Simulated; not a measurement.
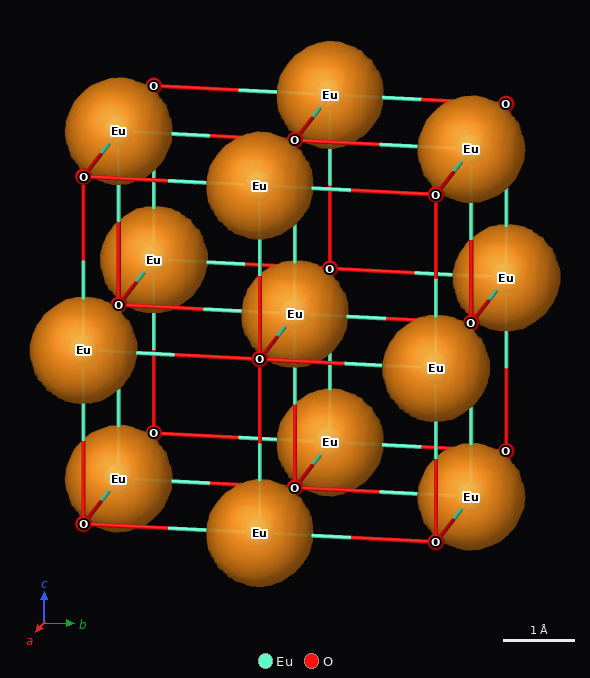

The picture shows: EuO. Isosurfaces of the spin density at +0.6 (orange) and −0.6 e/Å³ (purple), seen slightly off an axis. Sticks mark near contacts.

Space group Fm-3m; a generated structure, not necessarily the stable one; built by placing these elements on a known structure type; Hubbard U of 3 eV on Eu f only; spin-polarised.

Method: DFT PBE+U, scalar-relativistic, plane waves, PAW.

```yaml
crystal:
  lattice:
    - [5.12718, 0.00000, 0.00000]
    - [0.00000, 5.12718, 0.00000]
    - [0.00000, 0.00000, 5.12718]
  atoms:
    - { symbol: Eu, position: [0.50000, 0.00000, 0.00000] }
    - { symbol: Eu, position: [0.00000, 0.50000, 0.00000] }
    - { symbol: Eu, position: [0.00000, 0.00000, 0.50000] }
    - { symbol: Eu, position: [0.50000, 0.50000, 0.50000] }
    - { symbol: O, position: [0.00000, 0.00000, 0.00000] }
    - { symbol: O, position: [0.50000, 0.50000, 0.00000] }
    - { symbol: O, position: [0.50000, 0.00000, 0.50000] }
    - { symbol: O, position: [0.00000, 0.50000, 0.50000] }
```

### Which atoms carry the moments, and with what signs?

The spin density sits on Eu: +6.7 μB (×4) in one cell of 8 atoms, with smaller moments on other sites: O (up to −0.09 μB): parallel moments, as they must be, since the calculation's own cell holds one magnetic site. The cell of the calculation (2 atoms) carries 7.0 μB of net spin moment. Only one sign reaches the isovalue.

Run time: the PBE+U cell relaxation behind this (2 atoms in its input) took 6.4 s of wall time on 8 threads of Arm Neoverse V1, with a peak memory of 0.42 GiB. Launch command: `dft run input.yaml --threads 8 --pin off --max-ram 14336MiB --backend cpu --events-out ev --progress --plain --runs-dir out`. The host was shared, so the time is rough. The program was a development build.
